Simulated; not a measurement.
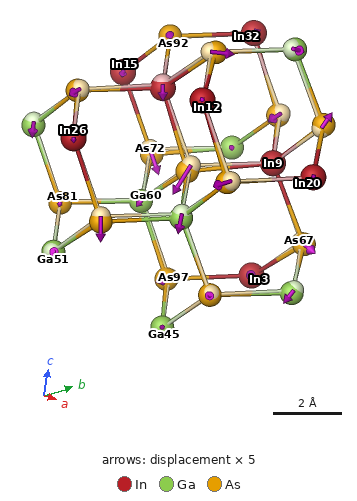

This is a relaxation of solid In34Ga30As64 (a generated structure, set up in P1). The starting structure is drawn faded, the final one solid; purple arrows show the displacements, magnified 5 times.

A ball-and-stick model of the atoms within 5.8 Å of the atom that moves most (axes of the cell of the calculation), seen slightly off an axis.

Level of theory: DFT, PBEsol, PAW, plane waves. Set-up: plane-wave cutoff 420 eV; k-point mesh 1 × 1 × 1; mesh shifted by (0.5, 0.5, 0.5); no spin polarisation; cell relaxed at fixed shape; force threshold 0.03 eV/Å; at most 80 steps.

> What happened in the run?

The largest moves, 0.21 Å, are those of As atoms. Largest moves by element: As 0.21 Å, Ga 0.13 Å, In 0.12 Å. The lattice vectors keep their values. Near-neighbour distances that change, for instance: As–Ga 2.562 → 2.438 Å, As–Ga 2.589 → 2.474 Å, As–In 2.515 → 2.629 Å, As–In 2.550 → 2.662 Å. Bond angles that change, for instance: In–As–In 109.9° → 103.5°, As–In–As 110.7° → 105.5°, Ga–As–Ga 108.4° → 112.5°. The space group stays P1 (No. 1). The energy falls by 44.6 meV per atom in 5 geometry steps. The largest force component goes from 1.7 to 0.023 eV/Å. Pressure: 0.84 GPa at the start and 0.00 GPa at the end. Cost: 27 s on 1 × NVIDIA GB300 Max-Q with 8 threads of Arm Neoverse-V2, peak memory 3.3 GiB.
